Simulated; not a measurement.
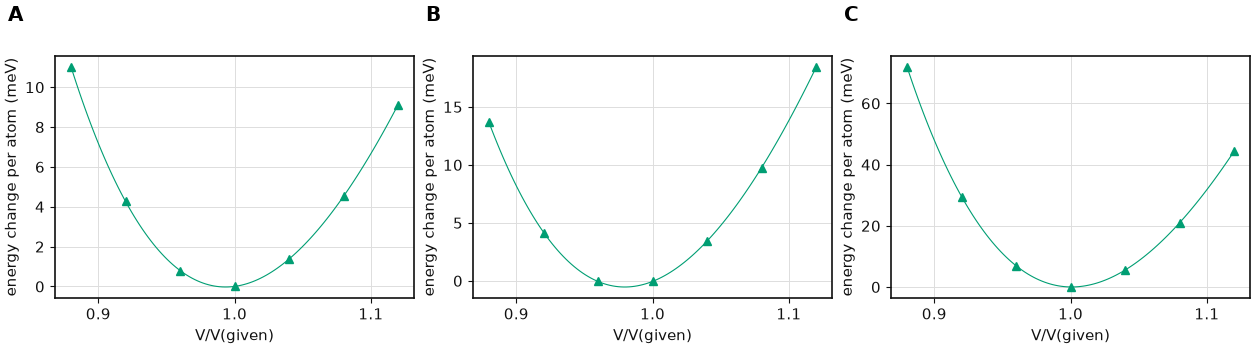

Each panel shows the energy change per atom against V/V(given) for one of these solids: Ca, Pm-3m (No. 221), 45.5 Å³/atom; Rb, Fm-3m (No. 225), 95.9 Å³/atom; Se, Im-3m (No. 229), 22.7 Å³/atom.

Calculation: plane-wave DFT, scalar-relativistic PAW made under PBE with cores redone for the functional, no dispersion; the given relaxed cell is scaled uniformly, energy at zero smearing counts from the unscaled cell, pressure at the given Fermi-Dirac smearing is positive in compression. Level: BLYP, no spin polarisation.

Match the panels to the solids.

A is Rb (energy change per atom from 0.00 meV to 11.01 meV, V0 95.24 Å³/atom, B0 2.32 GPa); B is Ca (energy change per atom from −0.04 meV to 18.44 meV, V0 44.62 Å³/atom, B0 8.26 GPa); C is Se (energy change per atom from 0.00 meV to 71.88 meV, V0 22.71 Å³/atom, B0 54.6 GPa).

Cost: 21 timed runs behind this (BLYP equation of state) took 0.36 to 1.2 s of wall time each (median 0.61 s), on 2 threads of Arm Neoverse V2 or Intel Xeon 6975P-C (Granite Rapids). The hosts were shared with other jobs. The program was a development build.
